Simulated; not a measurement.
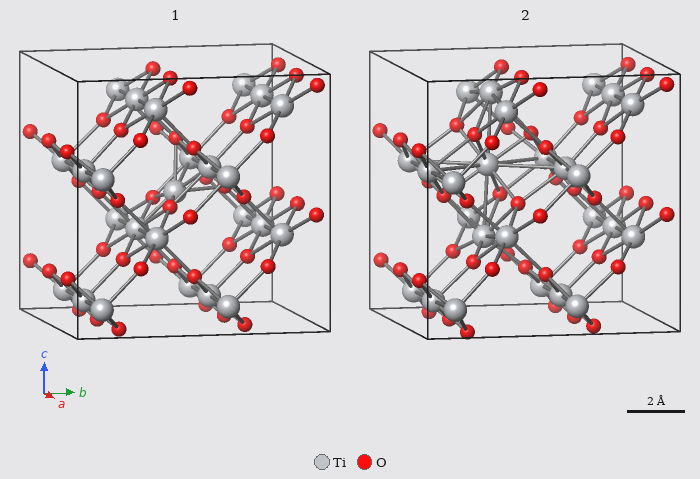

Two geometries of a defect cell of composition Ti25O48, drawn at one scale. One is the start of a relaxation, the other its converged end. A ball-and-stick model of the cell of the calculation, reduced to other axes (origin shifted), seen slightly off an axis. Lengths and directions refer to the drawn axes.

These are results of DFT, PBEsol, PAW, plane waves, not measurements. Set-up: plane-wave cutoff 420 eV; k-point mesh 1 × 1 × 1; mesh shifted by (0.25, 0.25, 0.25); collinear spin; atoms relaxed in a fixed cell; force threshold 0.03 eV/Å; at most 80 steps.

Question: Which of the two is the end point?

Answer: Structure 2 is the relaxed one. The energy falls by 21.062 eV per cell of the calculation in 14 geometry steps. The largest force component goes from 46 to 0.019 eV/Å. The largest move is that of a Ti atom, 1.64 Å along [−1 −3 2]. Largest moves by element: Ti 1.64 Å, O 0.24 Å. The cell doesn't change. Among the contacts that change: O–Ti 3.714 → 2.016 Å, O–Ti 3.428 → 2.007 Å, O–Ti 1.925 → 3.305 Å, Ti–Ti 4.192 → 2.905 Å. New near contacts form: O–Ti (2.70 → 1.91 Å), O–Ti (3.43 → 2.01 Å), O–Ti (3.71 → 2.02 Å), Ti–Ti (3.55 → 2.56 Å). Near contacts open: O–Ti (1.93 → 3.31 Å). Bond angles that change, for instance: Ti–Ti–O 171.2° → 91.1°, Ti–Ti–Ti 150.6° → 92.1°, Ti–Ti–O 146.3° → 91.0°. The program noted that the starting moments weren't kept. Cost: 60 s on 1 × NVIDIA GB300 Max-Q with 8 threads of Arm Neoverse-V2, peak memory 2.4 GiB.
